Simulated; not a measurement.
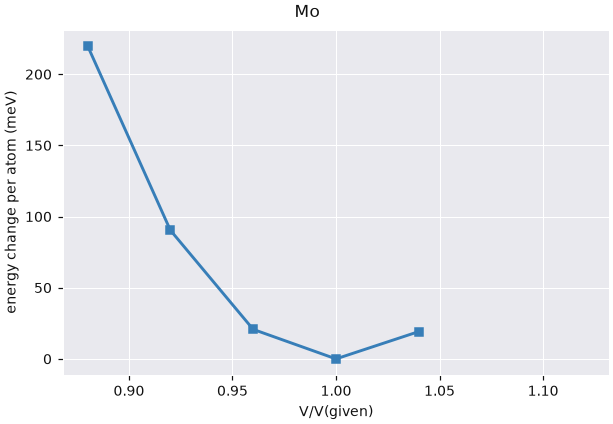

The figure shows the energy change per atom against V/V(given) for Mo, space group P6/mmm (No. 191).

The given structure:
```yaml
crystal:
  lattice:
    - [4.65511, 0.00000, 0.00000]
    - [-2.32755, 4.03144, 0.00000]
    - [0.00000, 0.00000, 2.54756]
  atoms:
    - { symbol: Mo, position: [0.00000, 0.00000, 0.00000] }
    - { symbol: Mo, position: [0.33333, 0.66667, 0.50000] }
    - { symbol: Mo, position: [0.66667, 0.33333, 0.50000] }
```

Calculation: plane-wave DFT, scalar-relativistic PAW made under PBE with cores redone for the functional, no dispersion; the given relaxed cell is scaled uniformly, energy at zero smearing counts from the unscaled cell, pressure at the given Fermi-Dirac smearing is positive in compression. Level: r2SCAN, no spin polarisation.

- wave cutoff: 500 eV
- smearing width: 0.1 eV
- k mesh: 9×9×14

V(given) is 15.94 Å³/atom.

The points at V/V(given) 1.08 and 1.12 are left out of the plot. What values does the calculation give there?

```
V/V(given)  energy change per atom (meV)
      1.08                            71
      1.12                           149
```

Cost: 7 timed runs behind this (r2SCAN equation of state; inputs of 3 atoms) took 15 to 26 s of wall time each (median 20 s), on one thread of Intel Xeon Platinum 8259CL (Skylake/Cascade Lake). The hosts were shared, so the times are rough. The program was a development build.
